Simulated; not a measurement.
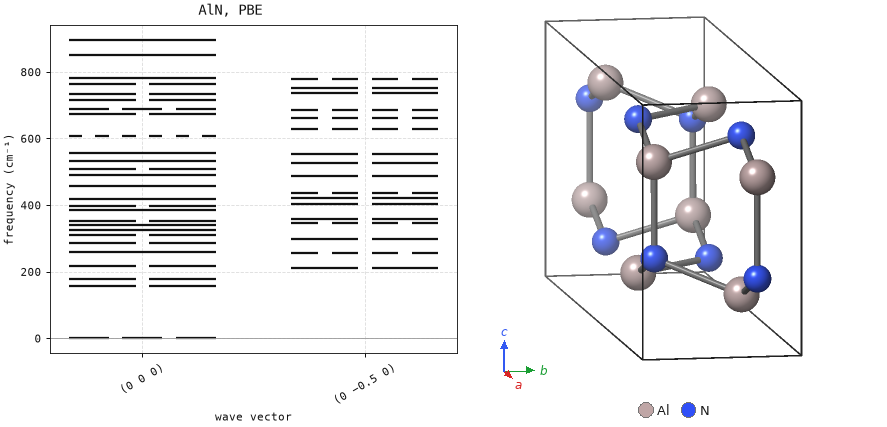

Computed with an electronic-structure code: harmonic phonon frequencies at the irreducible points of a q mesh with atoms at rest in the given cell, q in fractions of the reciprocal cell vectors, no long-range term at q = 0, imaginary frequencies are negative, the first points where there are many; plane waves with PAW datasets. Level: PBE, no spin polarisation.

- wave cutoff: 420 eV
- k mesh: 2×8×6
- occupations: fixed
- pressure: 0 GPa
- phonon method: linear response
- q mesh: 1×2×1

The given structure:
```yaml
crystal:
  lattice:
    - [10.88800, 0.00000, 0.00000]
    - [0.00000, 3.17327, 0.00000]
    - [0.00000, 0.00000, 5.07145]
  atoms:
    - { symbol: Al, position: [0.04574, 0.25000, 0.31122] }
    - { symbol: Al, position: [0.45426, 0.75000, 0.81122] }
    - { symbol: Al, position: [0.20776, 0.25000, 0.82366] }
    - { symbol: Al, position: [0.29224, 0.75000, 0.32366] }
    - { symbol: Al, position: [0.54574, 0.25000, 0.18878] }
    - { symbol: Al, position: [0.95426, 0.75000, 0.68878] }
    - { symbol: Al, position: [0.70776, 0.25000, 0.67634] }
    - { symbol: Al, position: [0.79224, 0.75000, 0.17634] }
    - { symbol: N, position: [0.04462, 0.25000, 0.70875] }
    - { symbol: N, position: [0.45538, 0.75000, 0.20875] }
    - { symbol: N, position: [0.21068, 0.25000, 0.20112] }
    - { symbol: N, position: [0.28932, 0.75000, 0.70112] }
    - { symbol: N, position: [0.54462, 0.25000, 0.79125] }
    - { symbol: N, position: [0.95538, 0.75000, 0.29125] }
    - { symbol: N, position: [0.71068, 0.25000, 0.29888] }
    - { symbol: N, position: [0.78932, 0.75000, 0.79888] }
```

Caption: Phonon frequencies at several wave vectors (in fractions of the reciprocal vectors of the given cell) for AlN, space group Pnma (No. 62) (cell built by us, not taken from a database). Imaginary frequencies are drawn as negative. The cell is drawn beside the plot.

No frequency is imaginary, so the structure is stable to these displacements at the wave vectors computed. The highest mode among the wave vectors computed lies at 894.8 cm⁻¹, at (0 0 0) (at the zone centre itself the field of polar modes is left out).

Note: response not fully shown to be converged on the k mesh.

The PBE phonon run behind this took 7.1 min (wall time) on 4 threads of Arm Neoverse V1, with a peak memory of 2.2 GiB. The command was `dft run input.yaml --threads 4 --pin off --max-ram 8192MiB --backend cpu --events-out ev --progress --plain --runs-dir out`. The host was shared, and the program was a development build.
